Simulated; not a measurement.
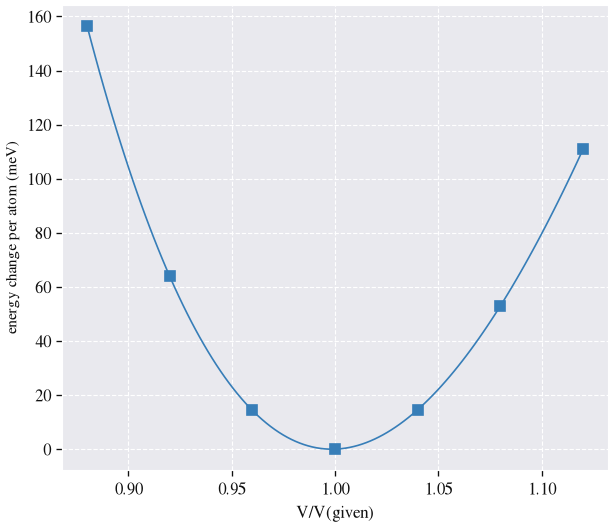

The plot gives the computed energy change per atom against V/V(given) for Ta, space group Pm-3m (No. 221).

Starting cell:
```
Ta
1.0
     2.75514    0.00000    0.00000
     0.00000    2.75514    0.00000
     0.00000    0.00000    2.75514
Ta
1
Cartesian
  0.0000 0.0000 0.0000
```

Calculation: plane-wave DFT, scalar-relativistic PAW made under PBE with cores redone for the functional, no dispersion; the given relaxed cell is scaled uniformly, energy at zero smearing counts from the unscaled cell, pressure at the given Fermi-Dirac smearing is positive in compression. Level: revPBE, no spin polarisation.

- wave cutoff: 420 eV
- smearing width: 0.1 eV
- k mesh: 13×13×13

V(given) is 20.91 Å³/atom.

This calculation gives: equilibrium volume 20.88 Å³/atom and bulk modulus 139 GPa.

Now the level changes from revPBE to BLYP, each curve being scaled from that level's own relaxed cell. What happens?

The equilibrium volume rises from 20.88 to 21.41 Å³/atom (+2.5 %) and the bulk modulus falls from 139 to 130 GPa (−6.5 %).

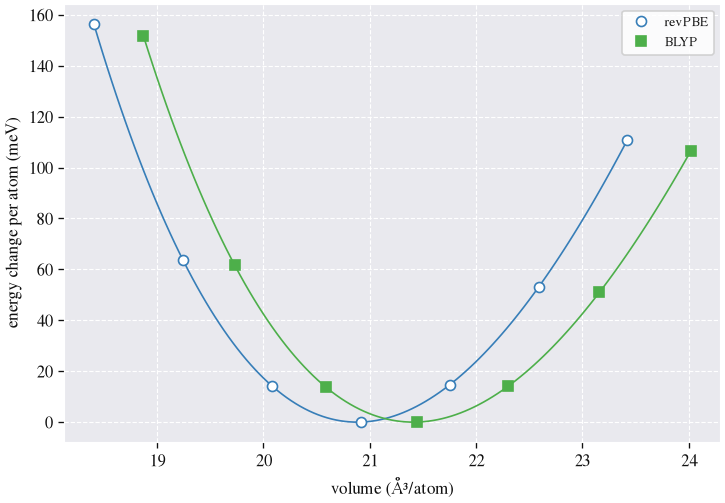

The two results together.

V0 and the bulk modulus come from third-order Birch–Murnaghan fits.

Wall-clock times: revPBE equation of state (7 runs), 0.66 to 0.92 s each; BLYP equation of state (7 runs), 0.67 to 0.95 s each. They ran on 2 threads of Intel Xeon Platinum 8488C (Sapphire Rapids). This isn't a like-for-like benchmark. The hosts were shared, so the times are rough. The program was a development build.
